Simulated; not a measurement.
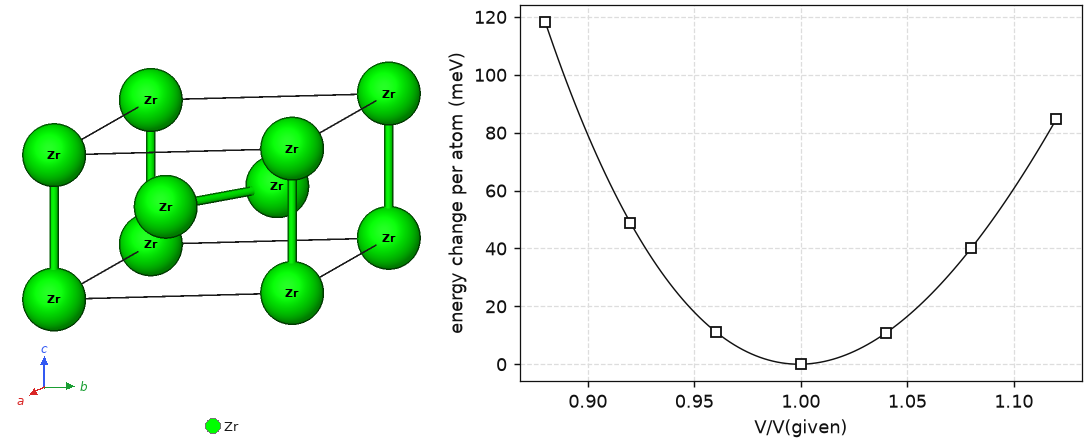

The picture above shows the energy change per atom against V/V(given) for Zr, space group P6/mmm (No. 191). The conventional cell is drawn beside the plot.

The given structure:
```
CELL_PARAMETERS angstrom
5.04701 0.00000 0.00000
-2.52351 4.37084 0.00000
0.00000 0.00000 3.14462
ATOMIC_POSITIONS crystal
Zr 0.00000 0.00000 0.00000
Zr 0.33333 0.66667 0.50000
Zr 0.66667 0.33333 0.50000
```

How it was computed, with an electronic-structure code: plane-wave DFT, scalar-relativistic PAW made under PBE with cores redone for the functional, no dispersion; the given relaxed cell is scaled uniformly, energy at zero smearing counts from the unscaled cell, pressure at the given Fermi-Dirac smearing is positive in compression. Level: PBE, no spin polarisation.

```json
{"setting": "wave cutoff", "value": "420 eV"}
{"setting": "smearing width", "value": "0.1 eV"}
{"setting": "k mesh", "value": "8×8×11"}
```

V(given) is 23.12 Å³/atom.

From this curve and the settings, what does the calculation give for the pressure at the same points?

The pressure falls from 15.19 GPa at V/V(given) 0.88 to −8.79 GPa at 1.12, and changes sign near 1.00.

```tsv
V/V(given)	pressure (GPa)
0.88	15.19
0.92	9.19
0.96	4.19
1.00	0.02
1.04	-3.46
1.08	-6.36
1.12	-8.79
```

Run times: 7 timed runs behind this (PBE equation of state; inputs of 3 atoms) needed 4.8 to 9.1 s of wall time each (median 6.9 s), on one thread of Intel Xeon Platinum 8259CL (Skylake/Cascade Lake). Launch command: `dft run input.yaml --threads 1 --pin off --max-ram 3584MiB --backend cpu --events-out ev --progress --plain --runs-dir out`. The hosts were shared with other jobs. The program was a development build.
